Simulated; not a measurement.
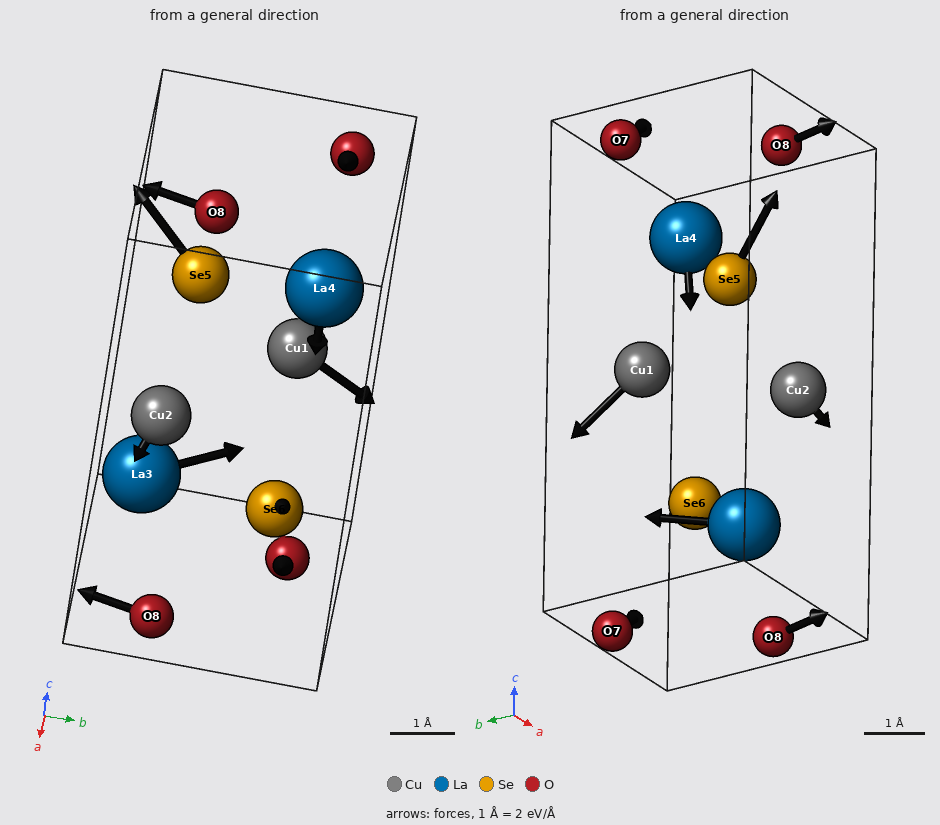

We look at a spheres-only model of the crystal from two general directions. The lines enclose the simulation cell; boundary atoms appear with their images. The arrows are the computed forces on the atoms.

System: LaCuSeO. Results below were computed with DFT, PAW plane waves, r2SCAN+U; the settings were a 500 eV plane-wave basis, k-point mesh 5×5×2, Fermi-Dirac smearing of 0.1 eV, U_eff = 3.91 eV on Cu d, collinear spins.

Q: Judging by the arrows, is the geometry relaxed?

A: No. The atoms still feel forces of up to about 2.8 eV/Å, far above a usual threshold of 0.01 to 0.03 eV/Å.

Shown is a known structure type with the cell strained and the atoms shaken on purpose, as it stood before any relaxation. It went into a calculation with the program.

Time and hardware: the run behind this (8 atoms in its input) took 3.2 min on one thread (processor not recorded). The program was a development build.
